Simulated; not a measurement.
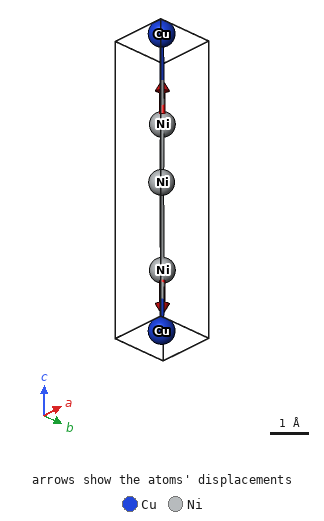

Phonons of solid CuNi₃ (a generated structure), at the zone centre. The optical levels lie at 85 (×2), 92 (×2), 130 (×2), 205, 210, 276 cm⁻¹. One mode is drawn. The red arrows are the displacements of the atoms (eigenvector over the root of the mass), of arbitrary overall length and sign. Style: ball-and-stick. Shown: the cell of the calculation, from a free direction.

Method: DFT PBE, scalar-relativistic, plane waves, PAW. (plane-wave cutoff 420 eV; k-point mesh 24 × 24 × 6; occupations gaussian; smearing width 0.2 eV; collinear spin)

The frequencies depend somewhat on the k-mesh and the smearing.

Which of these frequencies is the drawn mode's?

The level at 210 cm⁻¹. This is the A₁′ mode, optical level 5 of 6, counted from below, Raman-active by symmetry. The Cu and Ni (1f) atoms stay at rest; all motion is along c; atoms of one kind move against one another, with no net shift of their sublattice.

The PBE phonon run behind this needed 39 min (wall time) on 4 threads of Intel Xeon at 2.7 GHz, with a peak memory of 5.9 GiB. The host was shared, so the time is rough. The program was a development build.
